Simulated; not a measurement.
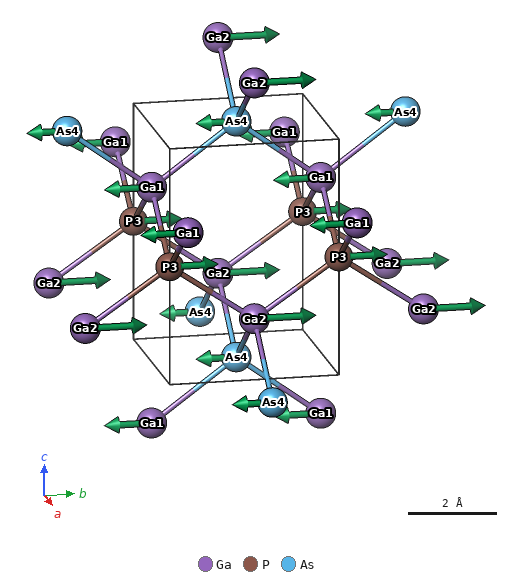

One vibrational mode of crystalline Ga₂AsP (a generated structure) at the zone centre. The green arrows are the displacements of the atoms (eigenvector over the root of the mass), of arbitrary overall length and sign. A ball-and-stick model of the cell of the calculation, seen slightly off an axis.

Level of theory: DFT PBE, scalar-relativistic, plane waves, PAW. Settings: plane-wave cutoff 420 eV; k-point mesh 8 × 8 × 6; occupations fixed; no spin polarisation.

Frequencies are those without the non-analytic (LO–TO) term.

Q: Give the symmetry, activity and frequency of this mode.

A: This is the E mode (doubly degenerate; one member of the set is drawn) at 87 cm⁻¹, the lowest optical level, infrared- and Raman-active by symmetry. All motion is along b; it mainly bends the Ga–P, As–Ga bonds; the kinetic energy is shared as Ga 71 %, As 17 %, P 12 %. Its infrared intensity is 0.0053 (D/Å)²/amu for the set.

Cost: the PBE phonon run behind this took 24 min on one thread of AMD EPYC 7R43 (Zen 3), with a peak memory of 2.1 GiB. The command was `dft run input.yaml --threads 1 --pin off --max-ram 2560MiB --backend cpu --events-out ev --progress --plain --runs-dir out`. The host was shared with other jobs. The program was a development build.
